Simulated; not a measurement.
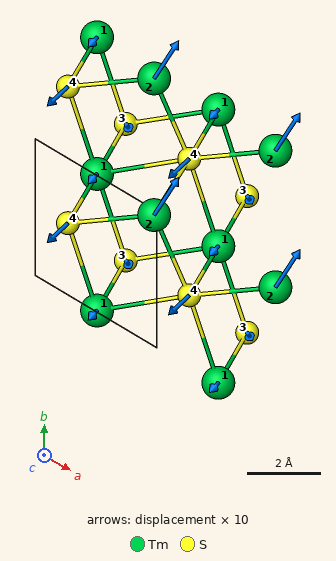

This is a relaxation of a crystal of TmS (a generated structure, set up in P1) (coarse preliminary run). The starting structure is drawn; blue arrows show the displacements (the part carried along by the change of the cell is left out), 10 times their true length.

The picture is a ball-and-stick view of the cell of the calculation, reduced to other axes, repeated 2 × 2 × 1 with one cell outlined, seen along the c axis. Lengths and directions refer to the drawn axes.

These are results of an electronic-structure code, DFT PBE, scalar-relativistic, plane waves, PAW; 4f electrons in the core of a trivalent norm-conserving potential, not measurements. (plane-wave cutoff 690 eV; k-point mesh 6 × 6 × 6; occupations gaussian; smearing width 0.2 eV; no spin polarisation; cell and atoms relaxed; force threshold 0.025 eV/Å; at most 60 steps)

Atoms of which element are displaced furthest, and by how much?

Answer. Thulium: up to 0.13 Å, against 0.09 Å for sulfur.

What happened in the run?

Answer. After 3 accepted moves (4 points after the start) the energy has fallen by 50.6 meV per atom. The largest force component goes from 0.84 to 0.0041 eV/Å. The pressure goes from −3.87 to −0.08 GPa. At 1 point the geometry stayed and the basis and grid were re-selected for the new cell (energy shift of 1.2 meV per atom at most each time). Tm2 moves most relative to the cell: 0.13 Å roughly along [2 3 1]. By element the largest moves are Tm 0.13 Å, S 0.09 Å. The drawn cell changes as follows: a 3.875 → 3.824 Å (−1.3 %), b 3.890 → 3.824 Å (−1.7 %), c 6.733 → 6.671 Å (−0.9 %), α 105.4° → 106.6°, β 90.5° → 90.0°, γ 119.4° → 120.0°; the volume changes by −5.2 %. Some distances before and after: Tm2–S3 2.902 → 2.712 Å, Tm2–S3 (another image) 2.877 → 2.712 Å, Tm1–S4 2.832 → 2.711 Å, Tm2–S4 2.609 → 2.711 Å. Bond angles that change, for instance: S3–Tm2–S4 172.4° → 180.0°, S3–Tm2–S4 174.2° → 180.0°, Tm1–S4–Tm2 174.3° → 180.0°. Within 0.06 Å the space group is P1 at the start and Fm-3m at the end; at a tighter tolerance it can be lower. Cost: 3.1 min on 1 thread of Arm Neoverse V1, with other jobs on the host, peak memory 0.59 GiB.
